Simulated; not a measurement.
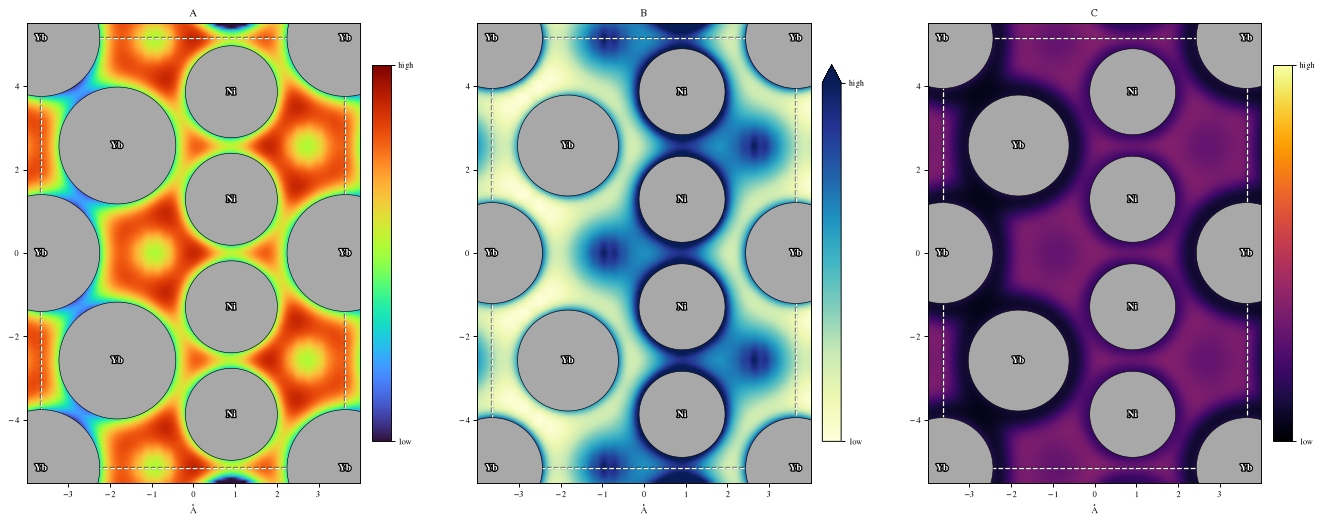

YbNi2: 3 fields on the (110) plane of the conventional cell, with unlabelled colour scales. Grey discs cover the atomic cores.

Space group Fd-3m; started from the MgCu2 prototype; changed on purpose from its base cell (volume × 1.040); computed pressure about −4 GPa in this cell; Hubbard U of 6 eV on Yb f only; spin-polarised.

Theory: DFT PBE+U, scalar-relativistic, plane waves, PAW.

### Which field does each panel show? The fields are: electron localisation function, electrostatic potential energy of an electron and valence pseudo-density.

Panel A: electrostatic potential energy of an electron (low next to the atoms, rising into the space between them). Panel B: valence pseudo-density. Panel C: electron localisation function. From the grid: Ni–Ni (2.58 Å): ρ at the midpoint is about 0.28 e/Å³; the ELF is about 0.30 at the midpoint: no shared electron pair shows on this line. Yb–Ni (3.02 Å): ρ is about 0.16 e/Å³ halfway; the ELF is about 0.15 at the midpoint (no shared electron pair shows on this line).

The PBE+U single point behind this (6 atoms in its input) needed 13 s of wall time on 4 threads of Arm Neoverse V2, with a peak memory of 0.64 GiB. Launch command: `dft run input.yaml --threads 4 --pin off --max-ram 7168MiB --backend cpu --events-out ev --progress --plain --runs-dir out`. The host was shared with other jobs. The program was a development build.
